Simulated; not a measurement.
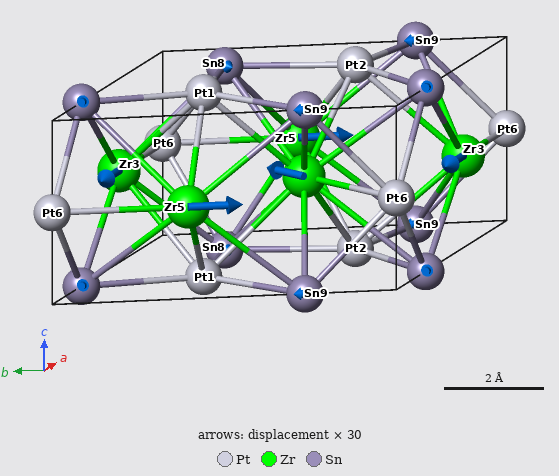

This is a relaxation of a crystal of ZrSnPt (a generated structure, set up in P-62m). The starting structure is drawn; blue arrows show the displacements (the part carried along by the change of the cell is left out), 30 times their true length.

Style: ball-and-stick. Shown: the cell of the calculation, from a free direction.

The start is a swapped structure.

Theory: DFT, PAW plane waves, PBEsol. Set-up: plane-wave cutoff 420 eV; k-point mesh 4 × 4 × 7; occupations methfessel paxton; smearing width 0.0163 eV; no spin polarisation; cell and atoms relaxed; force threshold 0.03 eV/Å; at most 60 steps.

Question: Describe the change and its energy.

Answer: The largest moves relative to the cell, 0.038 Å, are those of Zr atoms. Largest moves by element: Zr 0.038 Å, Sn 0.008 Å. Pt stays in place. The volume changes by +4.3 %, with a = b 7.137 → 7.115 Å (−0.3 %), c 3.816 → 4.004 Å (+4.9 %). Among the contacts that change: Sn–Zr 3.136 → 3.211 Å, Pt–Sn 2.686 → 2.756 Å, Pt–Zr 2.906 → 2.954 Å, Pt–Zr 2.819 → 2.848 Å. The space group stays P-62m (No. 189). After 5 accepted moves (6 points after the start) the energy has fallen by 30.0 meV per atom. Largest force component: 0.48 eV/Å at the start, 0.0095 eV/Å at the end. Pressure: 6.84 GPa at the start and 0.00 GPa at the end. The SCF was repeated once at an unchanged geometry on a basis and grid sized afresh for the cell, which shifted the energy by 0.4 meV per atom at most.

Timing: the run behind this (9 atoms in its input) took 1.7 min of wall time on 2 threads (processor not recorded). Command: `dft run input.yaml --threads 2 --pin off --max-ram 2560MiB --backend cpu --events-out ev --progress --plain --runs-dir out`. The program was a development build.
